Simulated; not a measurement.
# Density-of-states calculation, with input and output: LuRu2Si2 (part 2 of 2)

Continued. System: LuRu2Si2 (I4/mmm, 5 atoms in the cell). Method: DFT PBE, spin-orbit coupling, plane waves, PAW; cutoff 420 eV, 10×10×10 k-mesh, Gaussian smearing of 0.05 eV.

Geometry of the input (Å; fractional positions):
```
-2.0785  2.0785  4.7393
2.0785  -2.0785  4.7393
2.0785  2.0785  -4.7393
Lu 0.0000  0.0000  0.0000
Ru 0.7500  0.2500  0.5000
Ru 0.2500  0.7500  0.5000
Si 0.3701  0.3701  0.0000
Si 0.6299  0.6299  0.0000
```

Output, continued
```
  k-point 1: bands = ["-56.0998", "-56.0998", "-56.0641", "-56.0641", "-40.0403", "-40.0403", "-28.5299", "-28.5299", "-28.4285", "-28.4285", "-25.2583", "-25.2583", "-25.0711", "-25.0711", "-25.0491", "-25.0491", "-25.0321", "-25.0321", "-15.7356", "-15.7356", "-8.9220", "-8.9220", "-8.8454", "-8.8454", "5.5744", "5.5744", "8.7005", "8.7005", "10.3096", "10.3096", "10.3537", "10.3537", "10.3818", "10.3818", "10.4776", "10.4776", "11.5271", "11.5271", "11.7649", "11.7649", "11.8668", "11.8668", "11.8877", "11.8877", "11.9310", "11.9310", "12.1512", "12.1512", "12.3730", "12.3730", "13.4341", "13.4341", "13.9853", "13.9853", "14.7960", "14.7960", "14.9856", "14.9856", "15.3210", "15.3210", "15.4567", "15.4567", "15.5710", "15.5710", "15.6424", "15.6424", "16.0395", "16.0395", "17.5894", "17.5894", "18.0529", "18.0529", "19.5345", "19.5345", "19.6753", "19.6753", "20.4544", "20.4544"]
  k-point 2: bands = ["-56.0948", "-56.0948", "-56.0690", "-56.0690", "-40.0400", "-40.0400", "-28.5166", "-28.5166", "-28.4431", "-28.4431", "-25.2344", "-25.2344", "-25.0921", "-25.0921", "-25.0628", "-25.0628", "-25.0254", "-25.0254", "-15.7384", "-15.7384", "-8.9345", "-8.9345", "-8.8488", "-8.8488", "6.0293", "6.0293", "8.8961", "8.8961", "10.3055", "10.3055", "10.3541", "10.3541", "10.3847", "10.3847", "10.6669", "10.6669", "11.3188", "11.3188", "11.8223", "11.8223", "11.8548", "11.8548", "11.8852", "11.8852", "11.9088", "11.9088", "12.3354", "12.3354", "12.6808", "12.6808", "12.9716", "12.9716", "13.0567", "13.0567", "14.7924", "14.7924", "15.0688", "15.0688", "15.1329", "15.1329", "15.2439", "15.2439", "15.2927", "15.2927", "15.4104", "15.4104", "15.8970", "15.8970", "17.4694", "17.4694", "17.8434", "17.8434", "19.7364", "19.7364", "20.3126", "20.3126", "20.9346", "20.9346"]
  k-point 101: bands = ["-56.1017", "-56.1017", "-56.0622", "-56.0622", "-40.0406", "-40.0406", "-28.5351", "-28.5351", "-28.4228", "-28.4228", "-25.2689", "-25.2689", "-25.0724", "-25.0724", "-25.0364", "-25.0364", "-25.0301", "-25.0301", "-15.7354", "-15.7354", "-8.9150", "-8.9150", "-8.8528", "-8.8528", "6.5772", "6.5772", "7.0874", "7.0874", "10.2761", "10.2761", "10.3131", "10.3131", "10.3599", "10.3599", "10.3686", "10.3686", "11.8027", "11.8027", "11.8126", "11.8126", "11.8610", "11.8610", "11.8857", "11.8857", "12.0022", "12.0022", "12.0590", "12.0590", "12.3182", "12.3182", "13.3833", "13.3833", "13.6026", "13.6026", "13.7044", "13.7044", "13.7194", "13.7194", "15.8587", "15.8587", "16.1922", "16.1922", "16.3603", "16.3603", "17.0616", "17.0616", "17.4047", "17.4047", "18.5768", "18.5768", "18.7681", "18.7681", "19.3691", "19.3691", "20.2732", "20.2732", "20.4309", "20.4309"]
--- Löwdin populations: 5 sites ---
  site symbol       q [e]
     0     Lu     24.5185
     1     Ru     16.0162
     2     Ru     16.0162
     3     Si      4.0434
     4     Si      4.0434
  spilling = 0.005574 (of n_electrons = 65.000000)
--- Occupation matrices: 1 shell (Löwdin-built; ε = 2.00e-2, provisional) ---
  Lu0 f_4F: site group D4h (4/mmm)
  Lu0 f_4F spinor Tr n = 13.9912  λ = 0.999 0.999 0.999 0.999 0.999 0.999 1.000 1.000 1.000 1.000 1.000 1.000 1.000 1.000  [14× z3 0.14 E3/2u(0.57)]
  Tr n, λ and their labels are of the run-group-symmetrised matrices; stabiliser: 32 of 32 elements of G0×{1,Θ} (closed), max defect 5.3e-15 at τ = 4.2e-3
```

File populations.tsv
```
# site	symbol	l	j	q
# orbitals = lowdin
# n_electrons = 65.000000
# spilling = 0.005574
# projection_atom_Lu: [Kr 4d10] 4f14 5s2 5p6 5d1 6s2
0	Lu	0_5S	0.5	1.985115
0	Lu	0_6S	0.5	0.514456
0	Lu	1_5P	0.5	1.997592
0	Lu	1_5P	1.5	3.991694
0	Lu	2_5D	1.5	0.834044
0	Lu	2_5D	2.5	1.204359
0	Lu	3_4F	2.5	5.997282
0	Lu	3_4F	3.5	7.993949
1	Ru	0_4S	0.5	1.931134
1	Ru	0_5S	0.5	0.535552
1	Ru	1_4P	0.5	1.994612
1	Ru	1_4P	1.5	3.987003
1	Ru	2_4D	1.5	3.102923
1	Ru	2_4D	2.5	4.465015
2	Ru	0_4S	0.5	1.931134
2	Ru	0_5S	0.5	0.535552
2	Ru	1_4P	0.5	1.994612
2	Ru	1_4P	1.5	3.987003
2	Ru	2_4D	1.5	3.102923
2	Ru	2_4D	2.5	4.465015
3	Si	0_3S	0.5	1.198665
3	Si	1_3P	0.5	0.951176
3	Si	1_3P	1.5	1.893525
4	Si	0_3S	0.5	1.198665
4	Si	1_3P	0.5	0.951176
4	Si	1_3P	1.5	1.893525
```

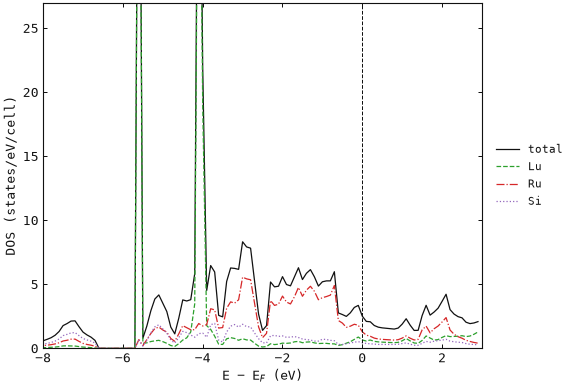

Density of states (projected on Löwdin-orthogonalised atomic shells), with energies from the Fermi level. There are states at the Fermi level: a metal at this level of theory.

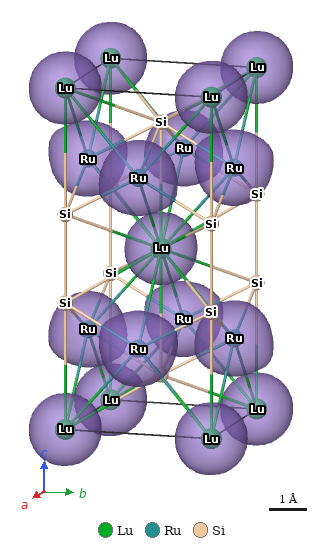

Isosurface of the valence pseudo-density at 0.6 e/Å³ (purple), seen slightly off an axis. Sticks mark near contacts. The outline is the cell set on symmetry axes. At this value the density breaks into separate islands; it holds about 70 % of the electrons treated as valence (semicore included). It is pinched off along the Si–Ru (2.37 Å), Si–Si (2.46 Å), Lu–Ru (3.15 Å) and Lu–Si (3.19 Å) contacts. On the grid the lowest density along these lines, outside the cores, is 0.5 e/Å³ (Si–Ru, 2.37 Å), 0.44 e/Å³ (Si–Si, 2.46 Å), 0.17 e/Å³ (Lu–Ru, 3.15 Å) and 0.14 e/Å³ (Lu–Si, 3.19 Å). The fields are those of the smooth PAW valence density.

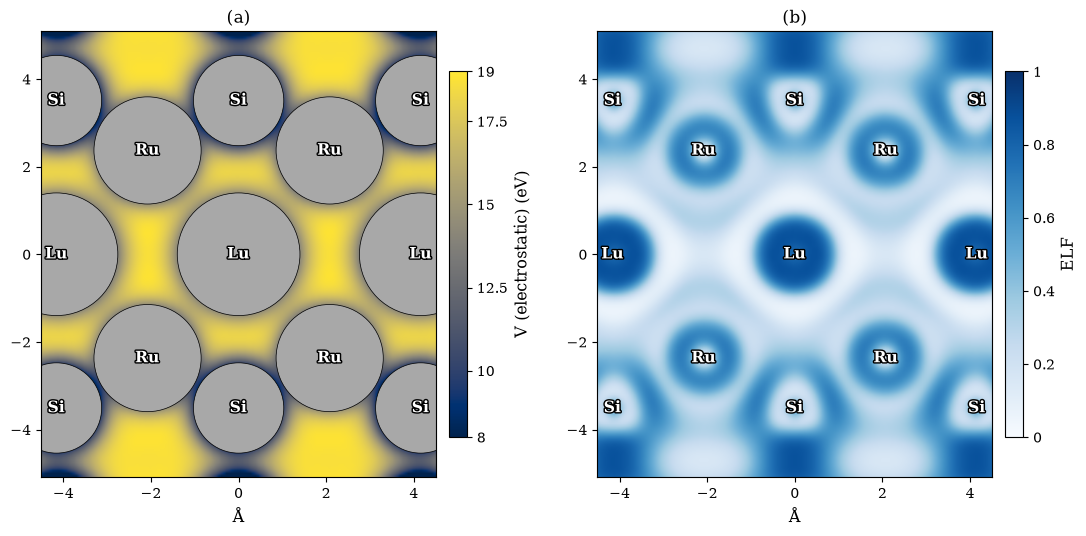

(a) electrostatic potential (local pseudopotential plus Hartree) felt by an electron; (b) ELF on the (010) plane of the conventional cell. Grey discs, where drawn, cover atomic cores. Si–Ru (2.37 Å): the ELF is about 0.45 at the midpoint. Lu–Ru (3.15 Å): the ELF is about 0.25 at the midpoint; no shared electron pair. Lu–Si (3.51 Å): the ELF is about 0.20 at the midpoint and 0.05 at its lowest between the atoms; a polar contact without a shared pair, in a metal. The strong features right at Lu and Ru lie inside the PAW spheres (semicore, d or f shells) and say nothing about bonding. Outside the cores the potential energy rises away from the atoms and is highest about 1.9 Å from the nearest atoms; outside the discs it spans about 10 eV, and its zero is arbitrary.

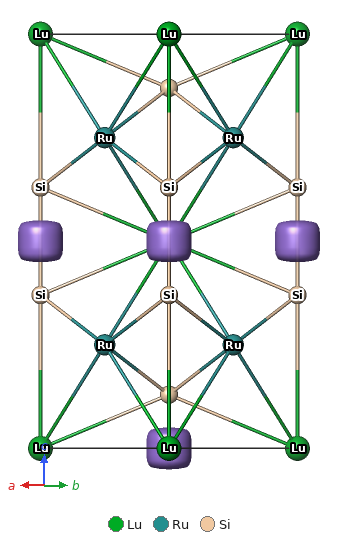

Isosurface of the ELF at 0.75 (purple), seen along [110]. Core shells and regions of very low density are left out. Sticks mark near contacts. The outline is the cell set on symmetry axes. The ELF exceeds this value in two regions between bonded Si–Si atoms (shared pairs), counted in one cell of 10 atoms.  Values along some short contacts: Si–Ru (2.37 Å): the ELF is about 0.45 at the midpoint.

A run of the PBE single point with spin-orbit coupling behind this (5 atoms in its input) took 70 s (wall time) on 4 threads of Arm Neoverse V2, with a peak memory of 1.4 GiB. The command was `dft run input.yaml --threads 4 --pin off --max-ram 8192MiB --backend cpu --events-out ev --progress --plain --runs-dir out`. The host was shared with other jobs. The program was a development build.
